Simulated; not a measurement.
# MoS: geometry relaxation

MoS (Fm-3m, 2 atoms in the cell), computed with DFT PBEsol, scalar-relativistic, plane waves, PAW, no spin polarisation.

The structure was built on a prototype by a generator; it need not be a known phase. Figures and captions count atoms from 1; the log counts them from 0 in places.

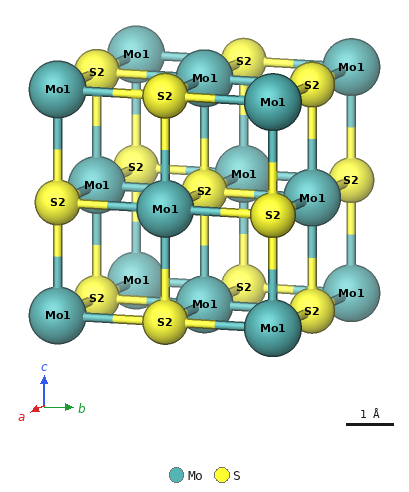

The input geometry (ball-and-stick view of the cell 4 times as large as that of the calculation, set on its symmetry axes, seen slightly off an axis; atoms are numbered from 1 in the order of the input). An atom can appear more than once, as a periodic image.

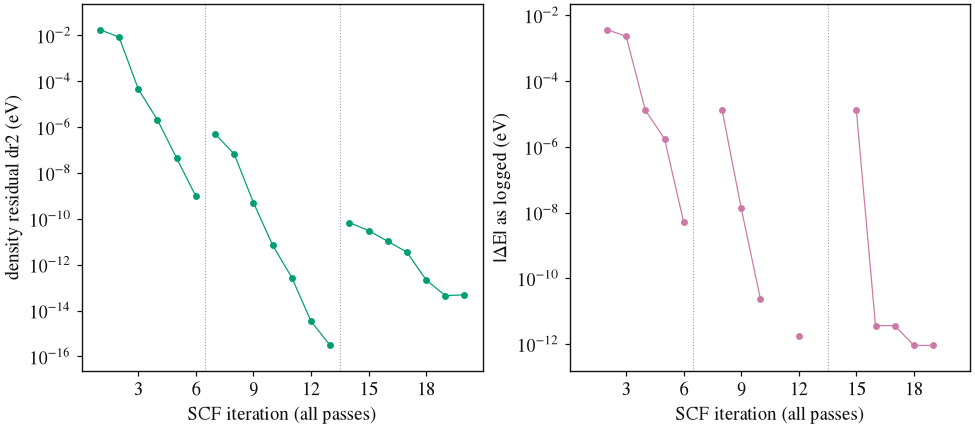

Convergence of the self-consistent field: density residual dr2 and size of the energy change against the SCF iteration. The dotted lines part the SCF passes of the relaxation: geometry steps, rejected trials and re-solves on a re-selected basis. The passes take 6, 7 and 7 iterations.

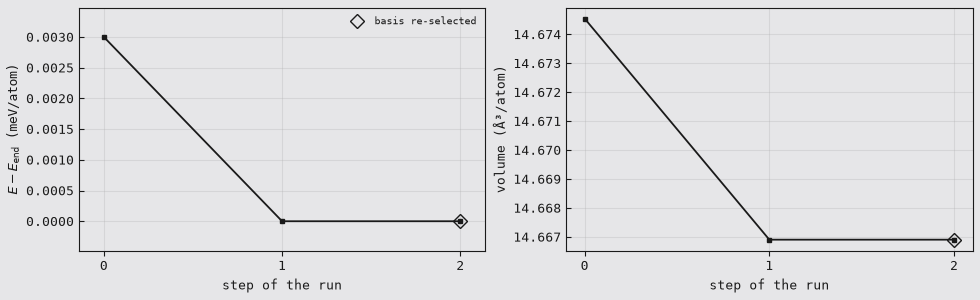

Progress of the relaxation, step by step (the first geometry is step 0 here and step 1 in the log). The energy falls by next to nothing (0.0 meV per atom) in 1 geometry step. All forces vanish by symmetry, so only the cell relaxes. The pressure goes from −0.09 to 0.01 GPa. The atoms keep their places (all moves are under 0.005 Å). The lattice vectors keep their values. The space group stays Fm-3m (No. 225). A last SCF at the same geometry on a re-selected plane-wave basis shifts the energy by next to nothing (0.0 meV per atom).

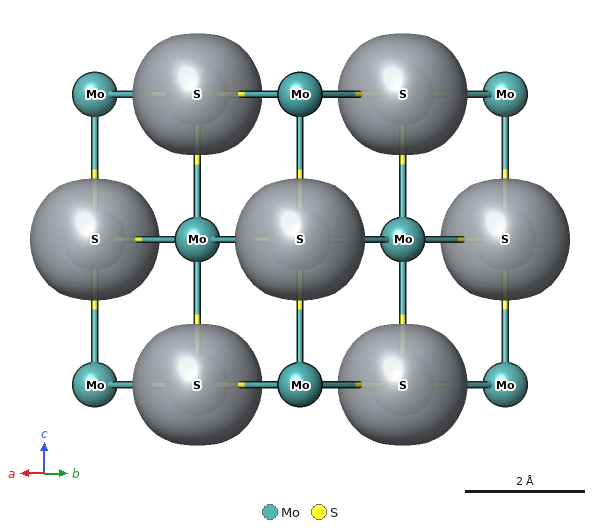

Isosurface of the ELF at 0.65 (grey), seen along [110]. Core shells and regions of very low density are left out. Sticks mark near contacts. The outline is the cell set on symmetry axes. Along the contacts the grid gives the following. Mo–S (2.45 Å): the ELF is about 0.30 at the midpoint. The plotted fields are those of the smooth pseudo-waves, so they aren't physical inside the PAW spheres.

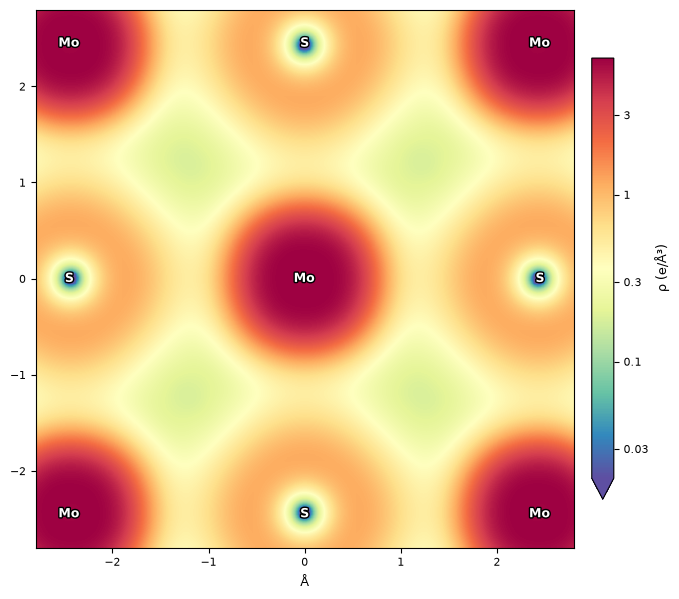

Valence electron density on the (010) plane of the conventional cell. Atoms in the plane: Mo and S. Mo–S (2.45 Å): ρ is about 0.5 e/Å³ halfway. Away from the nuclei the density in this plane falls to 0.18 e/Å³ at its lowest.

These pictures come from the run below.

The input:
```yaml
crystal:
  lattice:
    - [0.0, 2.4482445726, 2.4482445726]
    - [2.4482445726, 0.0, 2.4482445726]
    - [2.4482445726, 2.4482445726, 0.0]
  atoms:
    - { symbol: Mo, position: [0.0, 0.0, 0.0] }
    - { symbol: S, position: [0.5, 0.5, 0.5] }
basis:
  ecutwfc: 420
kpoints:
  mp_grid: { grid: [14, 14, 14] }
hamiltonian:
  xc: pbesol
scf:
  occupations: { method: gaussian, width: 0.1 }
output:
  forces: true
  stress: true
  eigenvalues: true
  write_density: true
  write_potential: true
  elf: true
  volumetric_format: npy
relax:
  adjacent_minimum: "off"
  f_tol: 0.01
  max_steps: 80
  cell: { stress_tol: 0.05 }
```

Command:
```bash
dft run input.yaml --threads 1 --pin off --max-ram 2560MiB --backend cpu --events-out ev --progress --plain --runs-dir out
```

The program's output:
```
Engine: dft, x86_64-unknown-linux-gnu
Pseudopotentials: kind: paw
Pseudopotential: Mo, paw, valence charge 14, recommended cutoff 420 eV (normal), Mo.paw
Pseudopotential: S, paw, valence charge 6, recommended cutoff 420 eV (normal), S.paw
Functional definition: PBEsol
  exchange = pbesol_x
  correlation = pbesol_c
Crystal: 2 atoms, lattice volume = 29.349 Å³
Basis set: ecut = 420 eV, 537 PW (Γ), exchange–correlation on 48×48×48 points (8 copies of the dense FFT grid, shifted against one another)
Bands: 14, of which v1, the nominal top of the filled ones, is band 10 counted from 1 (9 counted from 0)
Symmetry: 48 space group operations
Space group: Fm-3m (ITA 225), of the structure as read, at distance tolerance 3.1e-5 Å
k-points: 104 of 2744
Non-local potential: Mo, projectors of the file, l = 0: 3, l = 1: 2, l = 2: 2, l = 3: 1
Non-local potential: S, projectors of the file, l = 0: 2, l = 1: 2, l = 2: 2
PAW form: soft (Blöchl's): semilocal exchange-correlation on the pseudo side does not see the compensation charge
PAW frozen core: Mo, regenerated for the run's functional, and the local potential with it (the file was generated under x = pbe(κ = 0.804, μ = 0.2195149727645171), c = pbe(β = 0.06672455060314922))
PAW frozen core: S, regenerated for the run's functional, and the local potential with it (the file was generated under x = pbe(κ = 0.804, μ = 0.2195149727645171), c = pbe(β = 0.06672455060314922))
PAW one-centre angular grid: Mo, 590 points (default); XC on 64 Gauss nodes
PAW one-centre angular grid: S, 110 points (default); XC on 64 Gauss nodes
Initial density: superposition of atomic densities (neutral atoms: chi_scale 0, normalization atom), corrected by the library's trained network
Initial wavefunctions: pseudopotential atomic-orbital guess
Functional: x = pbesol(κ = 0.804, μ = 0.12345679012345678), c = pbesol(β = 0.046)
SCF iter   1: F=—  HF=-5782.204043 eV  |F-HF|=—  |Δ(HF+E_count)|=         —  Δρ=6.74e-3  dr2=1.80e-2  ethr=1.77e-3  ⟨swp⟩=5.0  Hψ=8285  notcnv=0
preconditioner: auto → none  [metal: Δε(μ)=0.034 eV  Ē_g=8.663 eV  σ=0.100 eV  W_gap=0.19  n_scr=8 (ndim 8)  ℏωp=23.7 eV  f_vac=0.000  D(μ)=2.55/eV (n_scr^D=26)  sad-step TF]
SCF iter   2: F=—  HF=-5782.200354 eV  |F-HF|=—  |Δ(HF+E_count)|=   3.69e-3  Δρ=4.38e-3  dr2=8.40e-3  ethr=9.01e-5  ⟨swp⟩=1.0  Hψ=2288  notcnv=0
SCF iter   3: F=—  HF=-5782.198045 eV  |F-HF|=—  |Δ(HF+E_count)|=   2.31e-3  Δρ=4.65e-4  dr2=4.58e-5  ethr=4.20e-5  ⟨swp⟩=2.1  Hψ=1911  notcnv=0
SCF iter   4: F=—  HF=-5782.198032 eV  |F-HF|=—  |Δ(HF+E_count)|=   1.31e-5  Δρ=9.62e-5  dr2=2.05e-6  ethr=2.29e-7  ⟨swp⟩=2.2  Hψ=2483  notcnv=0
iter 5 did not close the SCF: its close was put off for the readings that it lacked (scf_convergence_deferred on its scf_iter line)
SCF iter   5: F=-5782.198033 eV  HF=-5782.198033 eV  |F-HF|=2.92e-8  |Δ(HF+E_count)|=   1.75e-6  Δρ=1.41e-5  dr2=4.44e-8  ethr=1.02e-8  ⟨swp⟩=2.8  Hψ=2305  notcnv=0
SCF iter   6: F=-5782.198033 eV  HF=-5782.198033 eV  |F-HF|=1.64e-11  |Δ(HF+E_count)|=   5.09e-9  Δρ=3.03e-6  dr2=9.68e-10  ethr=2.22e-10  ⟨swp⟩=5.3  Hψ=7848  notcnv=0
SCF 1 converged in 6 iterations: F = -5782.198033 eV  dr2 = 9.68e-10
  greatest PAW one-centre occupation: 0.999 electrons in one spin orbital (limit 2), on the Mo atom at site 0 (counted from 0), in its partial waves of l = 0
relax step   1: F+E_penalty+E_count = -5782.19803343 eV  Δ(F+E_penalty+E_count) = +0.000e0 eV  max|allowed force component| = 2.551e-29 eV/Å  Δτ_max = 0.0000 Å  P = -0.093 GPa  Ω = 29.349 Å³  (6 SCF iters, dr2 threshold 1.00e-7 eV, accepted)
Crystal: 2 atoms, lattice volume = 29.334 Å³
Initial density: handed on by an earlier stage of this run
Initial wavefunctions: those handed on with the density
iter 1 solved again at ethr=2.48e-9 eV; its pass at ethr=3.10e-3 eV (dr2=4.96e-7 eV) is discarded
SCF iter   1: F=—  HF=-5782.198053 eV  |F-HF|=—  |Δ(HF+E_count)|=         —  Δρ=3.49e-5  dr2=5.11e-7  ethr=2.48e-9  ⟨swp⟩=2.0  Hψ=8940  notcnv=0
preconditioner: auto → none  [metal: Δε(μ)=0.012 eV  Ē_g=8.683 eV  σ=0.100 eV  W_gap=0.07  n_scr=8 (ndim 8)  ℏωp=23.7 eV  f_vac=0.000  D(μ)=2.56/eV (n_scr^D=26)]
SCF iter   2: F=—  HF=-5782.198039 eV  |F-HF|=—  |Δ(HF+E_count)|=   1.33e-5  Δρ=1.39e-5  dr2=6.69e-8  ethr=2.48e-9  ⟨swp⟩=1.8  Hψ=1886  notcnv=0
iter 3 did not close the SCF: its close was put off for the readings that it lacked (scf_convergence_deferred on its scf_iter line)
SCF iter   3: F=-5782.198039 eV  HF=-5782.198039 eV  |F-HF|=1.33e-10  |Δ(HF+E_count)|=   1.34e-8  Δρ=1.66e-6  dr2=5.15e-10  ethr=3.34e-10  ⟨swp⟩=2.0  Hψ=1848  notcnv=0
iter 4 did not close the SCF: its close was put off for the readings that it lacked (scf_convergence_deferred on its scf_iter line)
SCF iter   4: F=-5782.198039 eV  HF=-5782.198039 eV  |F-HF|=1.82e-12  |Δ(HF+E_count)|=  2.36e-11  Δρ=2.12e-7  dr2=7.22e-12  ethr=2.57e-12  ⟨swp⟩=2.4  Hψ=2112  notcnv=0
iter 5 did not close the SCF: its close was put off for the readings that it lacked (scf_convergence_deferred on its scf_iter line)
SCF iter   5: F=-5782.198039 eV  HF=-5782.198039 eV  |F-HF|=1.82e-12  |Δ(HF+E_count)|=    0.00e0  Δρ=6.47e-8  dr2=2.76e-13  ethr=1.00e-12  ⟨swp⟩=1.0  Hψ=1456  notcnv=0
iter 6 did not close the SCF: its close was put off for the readings that it lacked (scf_convergence_deferred on its scf_iter line)
SCF iter   6: F=-5782.198039 eV  HF=-5782.198039 eV  |F-HF|=9.09e-13  |Δ(HF+E_count)|=  1.82e-12  Δρ=6.15e-9  dr2=3.46e-15  ethr=1.00e-12  ⟨swp⟩=1.0  Hψ=1456  notcnv=0
SCF iter   7: F=-5782.198039 eV  HF=-5782.198039 eV  |F-HF|=9.09e-13  |Δ(HF+E_count)|=    0.00e0  Δρ=1.20e-9  dr2=3.03e-16  ethr=1.00e-12  ⟨swp⟩=2.1  Hψ=4419  notcnv=0
SCF 2 converged in 7 iterations: F = -5782.198039 eV  dr2 = 3.03e-16
relax step   2: F+E_penalty+E_count = -5782.19803938 eV  Δ(F+E_penalty+E_count) = -5.952e-6 eV  max|allowed force component| = 1.315e-30 eV/Å  Δτ_max = 0.0000 Å  P = +0.008 GPa  Ω = 29.334 Å³  energy of the carried Pulay correction = +1.886e-6 eV  (7 SCF iters, accepted)
Initial wavefunctions: pseudopotential atomic-orbital guess (no wavefunctions were taken with the density)
iter 1 solved again at ethr=4.77e-8 eV; its pass at ethr=3.10e-3 eV (dr2=9.54e-6 eV) is discarded
SCF iter   1: F=—  HF=-5782.198052 eV  |F-HF|=—  |Δ(HF+E_count)|=         —  Δρ=5.50e-7  dr2=6.91e-11  ethr=4.77e-8  ⟨swp⟩=3.0  Hψ=12613  notcnv=0
eigensolver tolerance schedule: the retry pair's looser diagonalisation over-reported the residual by 137961.44 of it (diagonalisation noise at an unbounded share of the residual, at the tolerance the schedule requests for it); recorded, not acted on — ethr = c·dr2/N_el stays at c = 1.0e-1
preconditioner: auto → none  [metal: Δε(μ)=0.013 eV  Ē_g=8.682 eV  σ=0.100 eV  W_gap=0.07  n_scr=8 (ndim 8)  ℏωp=23.7 eV  f_vac=0.000  D(μ)=2.56/eV (n_scr^D=26)]
SCF iter   2: F=—  HF=-5782.198039 eV  |F-HF|=—  |Δ(HF+E_count)|=   1.31e-5  Δρ=3.49e-7  dr2=3.10e-11  ethr=1.00e-12  ⟨swp⟩=3.0  Hψ=2944  notcnv=0
iter 3 did not close the SCF: its close was put off for the readings that it lacked (scf_convergence_deferred on its scf_iter line)
SCF iter   3: F=-5782.198039 eV  HF=-5782.198039 eV  |F-HF|=1.09e-11  |Δ(HF+E_count)|=  3.64e-12  Δρ=2.14e-7  dr2=1.06e-11  ethr=1.00e-12  ⟨swp⟩=1.0  Hψ=1456  notcnv=0
iter 4 did not close the SCF: its close was put off for the readings that it lacked (scf_convergence_deferred on its scf_iter line)
SCF iter   4: F=-5782.198039 eV  HF=-5782.198039 eV  |F-HF|=2.73e-12  |Δ(HF+E_count)|=  3.64e-12  Δρ=1.27e-7  dr2=3.55e-12  ethr=1.00e-12  ⟨swp⟩=1.0  Hψ=1456  notcnv=0
iter 5 did not close the SCF: its close was put off for the readings that it lacked (scf_convergence_deferred on its scf_iter line)
SCF iter   5: F=-5782.198039 eV  HF=-5782.198039 eV  |F-HF|=1.82e-12  |Δ(HF+E_count)|=  9.09e-13  Δρ=3.34e-8  dr2=2.20e-13  ethr=1.00e-12  ⟨swp⟩=1.0  Hψ=1456  notcnv=0
iter 6 did not close the SCF: its close was put off for the readings that it lacked (scf_convergence_deferred on its scf_iter line)
SCF iter   6: F=-5782.198039 eV  HF=-5782.198039 eV  |F-HF|=1.82e-12  |Δ(HF+E_count)|=  9.09e-13  Δρ=1.34e-8  dr2=4.50e-14  ethr=1.00e-12  ⟨swp⟩=1.0  Hψ=1456  notcnv=0
SCF iter   7: F=-5782.198039 eV  HF=-5782.198039 eV  |F-HF|=9.09e-13  |Δ(HF+E_count)|=    0.00e0  Δρ=1.48e-8  dr2=4.88e-14  ethr=1.00e-12  ⟨swp⟩=2.0  Hψ=4073  notcnv=0
SCF 3 converged in 7 iterations: F = -5782.198039 eV  dr2 = 4.88e-14
relax step   3: F+E_penalty+E_count = -5782.19803906 eV  Δ(F+E_penalty+E_count) = +3.166e-7 eV  max|allowed force component| = 1.413e-30 eV/Å  Δτ_max = 0.0000 Å  P = +0.008 GPa  Ω = 29.334 Å³  stress off target by 7.70e-3 GPa  SCF on the basis re-selected at this cell (its energy is not comparable with the rows above)  (7 SCF iters)
basis re-selected at this cell: Δ(F+E_penalty+E_count) = +3.166e-7 eV, ΔP = -0.000 GPa vs the last step (what re-selecting the basis moved, of the pressure what is left beyond the Pulay correction that the steps carried, after the strain that the cell walked since its last selection, with what the two solves' SCF thresholds leave and, on support functions, any second-order correction that the steps lacked; it is no measure of the basis error at this ecutwfc). This SCF's stress stands 7.70e-3 GPa from its target on what of the cell is left free (relax.cell.stress_tol is 5.00e-2 GPa) and its largest allowed force component is 1.41e-30 eV/Å (relax.f_tol is 1.00e-2 eV/Å): within both
SCF converged after 7 iterations
Free energy (F): -5782.198039 eV
Harris-Foulkes:  -5782.198039 eV  (|F-HF|=9.09e-13)
Internal energy: -5782.185217 eV  (E = F + TS)
E sigma→0 (E₀):  -5782.191628 eV
Entropy (-TS):   -0.012822 eV (-6.411 meV/atom)
Fermi energy:    17.392202 eV
--- Per-component energies (eV) ---
  E_band       = -61.479942
  E_kinetic    = 555.376860
  E_local      = -1017.786322  (includes V_loc(G=0)·N_el)
  E_nonlocal   = 174.986337
  E_hartree    = 347.686094
  E_xc         = -280.175049
  E_vxc        = -318.141649  (∫ρ·V_xc dr)
  E_paw        = -3728.979881  (= ΣΔE_a)
  E_vpaw       = -151.287401  (= ΣTr[D̂ρ^β])
  E_aug_tail   = 0.000044  (compensation charges beyond the density's cutoff)
  E_ewald      = -1833.564547
  E_core_change = 0.271249  (= ΣΔE_core)
  E_smearing   = -0.012822  (= −TS)
  E_closure    = -0.000000  (closes the sum)
  Σ components = -5782.198039   (vs F -5782.198039, Δ=0.00e0)
--- Forces (eV/Å), atoms counted from 1 ---
  atom   1  Mo    -0.00000000     0.00000000    -0.00000000
  atom   2  S      0.00000000     0.00000000     0.00000000
  max |Σ_I F_I| component: 1.48e-30 eV/Å
--- Stress (GPa, compression-positive) ---
        0.007695       0.000000      -0.000000
        0.000000       0.007695       0.000000
       -0.000000       0.000000       0.007695
  P = ⅓ Tr σ = 0.0077 GPa (0.077 kbar)
--- Band table (eV; the first three rows and the last of 104) ---
  k-point 0: bands = ["-43.9877", "-18.0852", "-18.0852", "-18.0852", "0.8419", "14.4384", "14.4384", "14.4384", "14.8215", "14.8215", "14.8215", "15.2699", "15.2699", "21.1406"]
  k-point 1: bands = ["-43.9867", "-18.0979", "-18.0865", "-18.0865", "0.9222", "13.6673", "13.7342", "13.7342", "14.9603", "14.9603", "15.3191", "16.0423", "16.0423", "21.4672"]
  k-point 2: bands = ["-43.9839", "-18.1333", "-18.0902", "-18.0902", "1.1554", "12.5597", "12.8852", "12.8852", "15.2284", "15.2284", "15.7543", "17.2329", "17.2329", "22.2635"]
  k-point 103: bands = ["-43.9609", "-18.2462", "-18.2184", "-18.1765", "2.5228", "10.7705", "10.8698", "11.0473", "16.1766", "17.1717", "18.0616", "18.1961", "18.7799", "24.9783"]
--- Relaxed structure (2 steps of the walk, 2 accepted, 1 SCFs on fresh bases) ---
  F+E_penalty+E_count = -5782.19803906 eV   max|allowed force component| = 1.413e-30 eV/Å   (the final SCF, on the basis selected at the relaxed cell)
  cell:  # Å, volume = 29.3338 Å³
    - [3.821529024671693e-35, 2.4478204267178865, 2.4478204267178865]
    - [2.4478204267178865, 5.852904681537302e-35, 2.4478204267178865]
    - [2.4478204267178865, 2.4478204267178865, -5.1631035958218666e-36]
  atoms:
    - { symbol: Mo, position: [8.808925082261297e-36, -8.808925082261297e-36, -8.399207636574725e-36] }
    - { symbol: S, position: [0.5, 0.5, 0.5] }
```

Trajectory as extended XYZ (Å, eV, eV/Å), 3 frames, from step=1 to step=3:
```
2
Lattice="0.0000 2.4482 2.4482 2.4482 0.0000 2.4482 2.4482 2.4482 0.0000" Properties=species:S:1:pos:R:3:forces:R:3 step=1 energy=-5782.19803 pressure_GPa=-0.09
Mo    0.0000    0.0000    0.0000    0.0000   0.0000   0.0000
S     2.4482    2.4482    2.4482    0.0000   0.0000   0.0000
2
Lattice="0.0000 2.4478 2.4478 2.4478 0.0000 2.4478 2.4478 2.4478 0.0000" Properties=species:S:1:pos:R:3:forces:R:3 step=2 energy=-5782.19804 pressure_GPa=0.01
Mo    0.0000    0.0000    0.0000    0.0000   0.0000   0.0000
S     2.4478    2.4478    2.4478    0.0000   0.0000   0.0000
2
Lattice="0.0000 2.4478 2.4478 2.4478 0.0000 2.4478 2.4478 2.4478 0.0000" Properties=species:S:1:pos:R:3:forces:R:3 step=3 energy=-5782.19804 pressure_GPa=0.01
Mo    0.0000    0.0000    0.0000    0.0000   0.0000   0.0000
S     2.4478    2.4478    2.4478    0.0000   0.0000   0.0000
```

Results in brief:

| quantity | value |
| --- | --- |
| outcome | converged |
| space group (tolerance 0.01 Å) | Fm-3m (225) |
| electrons treated | 20 |
| free energy | −5782.1980 eV |
| Fermi energy | 17.392 eV |
| gap on the k-point mesh | none (metallic) |
| pressure | 0.01 GPa |
| final volume | 29.33 Å³ |
| largest force (length of the vector) at the end | under 0.001 eV/Å |
| final cell | a = 3.462 Å, b = 3.462 Å, c = 3.462 Å, α = 60.00°, β = 60.00°, γ = 60.00° |
| hardware | 1 thread of Intel Xeon @ 2.70GHz, 189 GiB of memory available, shared host |
| wall time | 8.6 s |
| peak memory | 0.38 GiB |
